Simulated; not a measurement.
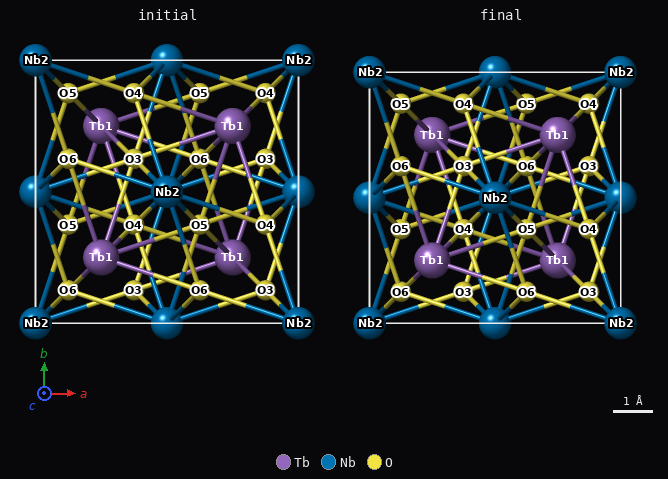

The structure of solid TbNbO₄ (a generated structure, set up in F-43m) (coarse preliminary run) before (left) and after (right) a relaxation, at one scale.

Style: ball-and-stick. Shown: the conventional cell (4 times the calculation's cell), along the c axis. Lengths and directions refer to the drawn axes.

All numbers below come from DFT PBE, scalar-relativistic, plane waves, PAW; 4f electrons in the core of a trivalent norm-conserving potential. Settings: plane-wave cutoff 690 eV; k-point mesh 4 × 4 × 4; occupations gaussian; smearing width 0.1 eV; collinear spin; cell and atoms relaxed; force threshold 0.04 eV/Å; at most 70 steps.

Summarise the run.

Answer. The largest moves relative to the cell, 0.004 Å, are those of O3, O4, O5 and O6. O5 goes along [1 −1 1]. Nb and Tb stay in place. The volume changes by −13.0 %, with a = b = c 6.816 → 6.507 Å (−4.5 %). Among the contacts that change: Tb1–Nb2 2.951 → 2.818 Å, Nb2–O3 2.826 → 2.697 Å, Tb1–O3 2.826 → 2.698 Å. The space group stays F-43m (No. 216). After 2 accepted moves (3 points after the start) the energy has fallen by 84.2 meV per atom. The largest force component goes from 0.039 to 0.0012 eV/Å. Pressure: −13.36 GPa at the start and −0.38 GPa at the end. At 1 point the geometry stayed and the basis and grid were re-selected for the new cell (energy shift of less than 0.05 meV per atom at most each time). Cost: 69 s on 1 thread of Intel(R) Xeon(R) Processor @ 2.50GHz (Skylake/Cascade Lake), on a shared host, peak memory 0.46 GiB.
